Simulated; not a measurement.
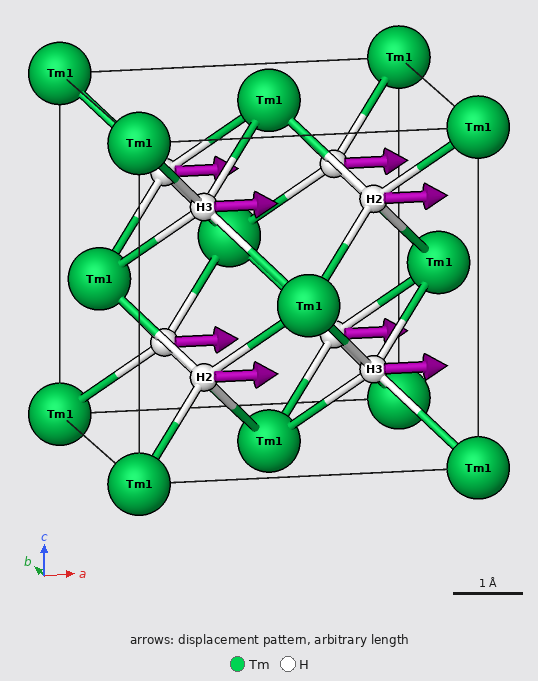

One vibrational mode of a crystal of TmH2 (a generated structure) at the zone centre. The purple arrows are the displacements of the atoms (eigenvector over the root of the mass), of arbitrary overall length and sign. Style: ball-and-stick. Shown: the conventional cell (4 times the calculation's cell), slightly off an axis. Lengths and directions refer to the drawn axes.

The calculation used DFT PBE, scalar-relativistic, plane waves, PAW; 4f electrons in the core of a trivalent norm-conserving potential.

Input file:
```yaml
crystal:
  lattice:
    - [0.0, 2.537219444, 2.537219444]
    - [2.537219444, 0.0, 2.537219444]
    - [2.537219444, 2.537219444, 0.0]
  atoms:
    - { symbol: Tm, position: [0.0, 0.0, 0.0] }
    - { symbol: H, position: [0.25, 0.25, 0.25] }
    - { symbol: H, position: [0.75, 0.75, 0.75] }
basis:
  ecutwfc: 690
kpoints:
  mp_grid: { grid: [16, 16, 16] }
hamiltonian:
  xc: pbe
  pseudopotentials:
    kind: paw
    paw: { Tm: "pseudopotentials/pbe/nc/lanthanide_3plus/Tm.nc.paw" }
scf:
  occupations: { method: fermi_dirac, width: 0.15 }
output:
  eigenvalues: true
phonons:
  method: dfpt
  eigenvectors: true
```

Command:
```bash
dft run input.yaml --threads 1 --pin off --max-ram 2560MiB --backend cpu --events-out ev --progress --plain --runs-dir out
```

The frequencies depend somewhat on the k-mesh and the smearing.

Q: Describe the mode and give its frequency.

A: This is the T₁u mode (triply degenerate; one member of the set is drawn) at 934 cm⁻¹, the lowest optical level, infrared-active by symmetry. The Tm atoms hardly move; the H sublattice moves as a whole against them, along a; the kinetic energy is shared as H 99 %, Tm 1 %. In this calculation the crystal has no gap, so free carriers would screen its infrared response.

The PBE phonon run behind this needed 68 s on one thread of Arm Neoverse V1, with a peak memory of 0.86 GiB. The host was shared, and the program was a development build.
